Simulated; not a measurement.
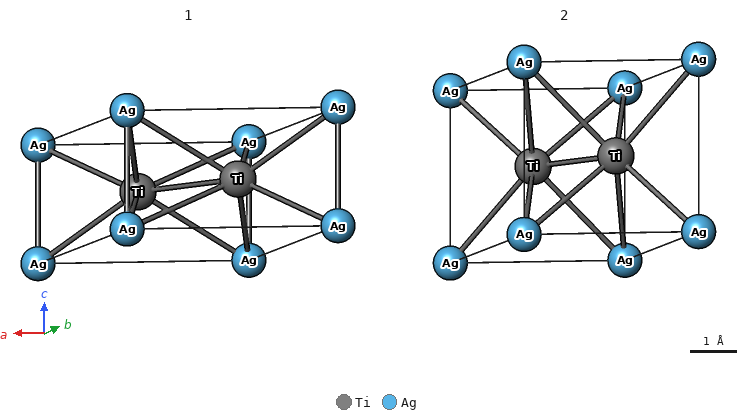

Two geometries of solid Ti$_{2}$Ag (a generated structure, set up in P6/mmm) (coarse preliminary run), drawn at one scale. One is the start of a relaxation, the other its converged end. Style: ball-and-stick. Shown: the cell of the calculation, from a free direction.

The calculation used DFT PBE, scalar-relativistic, plane waves, PAW. Settings: plane-wave cutoff 420 eV; k-point mesh 6 × 6 × 4; occupations gaussian; smearing width 0.1 eV; no spin polarisation; cell and atoms relaxed; force threshold 0.04 eV/Å; at most 70 steps.

**Which one is relaxed?**

Structure 1 is the relaxed one. The atoms keep their places relative to the cell (all moves are under 0.005 Å). Cell: a = b 3.886 → 4.694 Å (+20.8 %), c 3.887 → 2.673 Å (−31.2 %). Volume +0.4 %. Some distances before and after: Ti–Ti 3.887 → 2.673 Å, Ag–Ag 3.887 → 2.673 Å, Ti–Ti 2.243 → 2.710 Å, Ag–Ti 2.968 → 3.022 Å. The space group stays P6/mmm (No. 191). After 11 accepted moves (14 points after the start) the energy has fallen by 804 meV per atom. All forces vanish by symmetry, so only the cell relaxes. Pressure: 5.82 GPa at the start and 0.10 GPa at the end. The line search rejected the trial step at point 9 of the run, counted from 0. At 2 points the geometry stayed and the basis and grid were re-selected for the new cell (energy shift of 29.6 meV per atom at most each time).

Limits of the set-up: the k-point mesh may be coarse for a cell with partly filled bands.

Time and hardware: the PBE cell relaxation behind this (3 atoms in its input) took 23 s of wall time on one thread of Arm Neoverse V2, with a peak memory of 0.33 GiB. The command was `dft run input.yaml --threads 1 --pin off --max-ram 2560MiB --backend cpu --events-out ev --progress --plain --runs-dir out`. The host was shared with other jobs. The program was a development build.
